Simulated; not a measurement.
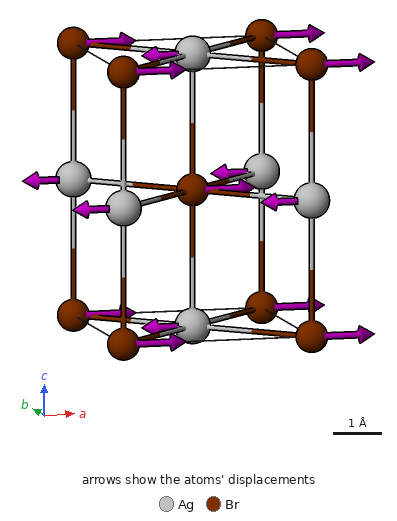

The lowest optical mode of a crystal of AgBr (a generated structure), space group I4/mmm (No. 139), at the zone centre. The purple arrows are the displacements of the atoms (eigenvector over the root of the mass), of arbitrary overall length and sign. A ball-and-stick model of the conventional cell (2 times the calculation's cell), seen slightly off an axis. Lengths and directions refer to the drawn axes.

These are results of DFT PBE, scalar-relativistic, plane waves, PAW, not measurements. (plane-wave cutoff 420 eV; k-point mesh 12 × 12 × 12; occupations fixed; no spin polarisation)

Frequencies are those without the non-analytic (LO–TO) term.

Is the structure stable against all modes at this point?

Yes: this softest mode has a real frequency, and so have all others here. That speaks for this wave vector alone: the rest of the zone isn't judged here. This is the E_u mode (doubly degenerate; one member of the set is drawn) at 2.02 THz, the lowest optical level, infrared-active by symmetry. The Br sublattice moves against the Ag sublattice, along a; the kinetic energy is shared as Br 57 %, Ag 43 %. Its infrared intensity is 2.4 (D/Å)²/amu for the set.

The PBE phonon run behind this needed 5.9 min of wall time on one thread of Arm Neoverse V2, with a peak memory of 1.4 GiB. The command was `dft run input.yaml --threads 1 --pin off --max-ram 2560MiB --backend cpu --events-out ev --progress --plain --runs-dir out`. The host was shared, and the program was a development build.
